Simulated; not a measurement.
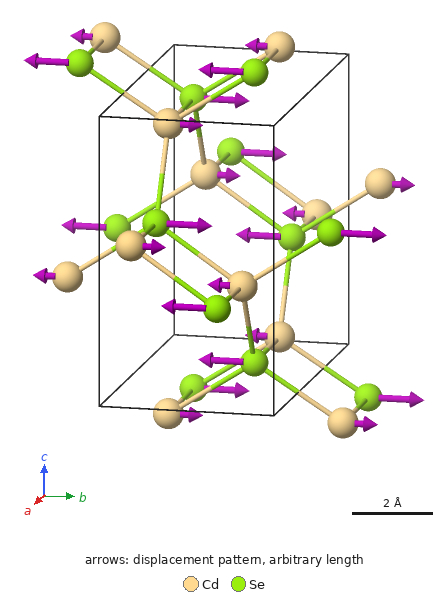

One vibrational mode of a crystal of CdSe (a generated structure) at the zone centre. The purple arrows are the displacements of the atoms (eigenvector over the root of the mass), of arbitrary overall length and sign. A ball-and-stick model of the cell of the calculation, seen slightly off an axis.

The calculation used DFT PBE, scalar-relativistic, plane waves, PAW.

The input:
```yaml
crystal:
  lattice:
    - [8.1650418263, 0.0, 0.0]
    - [0.0, 4.5072796546, 0.0]
    - [0.0, 0.0, 7.4785731341]
  atoms:
    - { symbol: Cd, position: [0.8408288456, 0.75, 0.3989721113] }
    - { symbol: Cd, position: [0.6591711544, 0.25, 0.8989721113] }
    - { symbol: Cd, position: [0.3408288456, 0.75, 0.1010278887] }
    - { symbol: Cd, position: [0.1591711544, 0.25, 0.6010278887] }
    - { symbol: Se, position: [0.8222687619, 0.25, 0.5959460242] }
    - { symbol: Se, position: [0.6777312381, 0.75, 0.0959460242] }
    - { symbol: Se, position: [0.3222687619, 0.25, 0.9040539758] }
    - { symbol: Se, position: [0.1777312381, 0.75, 0.4040539758] }
basis:
  ecutwfc: 420
kpoints:
  mp_grid: { grid: [4, 6, 4] }
hamiltonian:
  xc: pbe
scf:
  occupations: { method: fixed }
output:
  eigenvalues: true
phonons:
  method: dfpt
  dielectric: true
  rigid_motions: translations
  eigenvectors: true
  qmesh: [1, 2, 1]
  temperatures: { t_max: 1000, t_step: 100 }
  qpath:
    path:
      - [[0.0, 0.0, 0.0], [0.5, 0.0, 0.0], [0.5, 0.5, 0.0], [0.0, 0.5, 0.0], [0.0, 0.0, 0.0], [0.0, 0.0, 0.5], [0.5, 0.0, 0.5], [0.5, 0.5, 0.5], [0.0, 0.5, 0.5], [0.0, 0.0, 0.5]]
      - [[0.5, 0.0, 0.0], [0.5, 0.0, 0.5]]
      - [[0.0, 0.5, 0.0], [0.0, 0.5, 0.5]]
      - [[0.5, 0.5, 0.0], [0.5, 0.5, 0.5]]
    npoints: 8
```

Run as
```bash
dft run input.yaml --threads 4 --pin off --max-ram 8192MiB --backend cpu --events-out ev --progress --plain --runs-dir out
```

Frequencies are those without the non-analytic (LO–TO) term.

Describe the mode and give its frequency.

Answer. This is the B₁g mode at 168 cm⁻¹, optical level 17 of 21, counted from below, Raman-active by symmetry. All motion is along b; atoms of one kind move against one another, with no net shift of any sublattice; of the bonds it mainly stretches Cd–Se, some lengthening while others shorten; the kinetic energy is shared as Se 73 %, Cd 27 %.

The PBE phonon run behind this took 13 min of wall time on 4 threads of Intel Xeon Platinum 8259CL (Skylake/Cascade Lake), with a peak memory of 4.8 GiB. The host was shared, so the time is rough. The program was a development build.
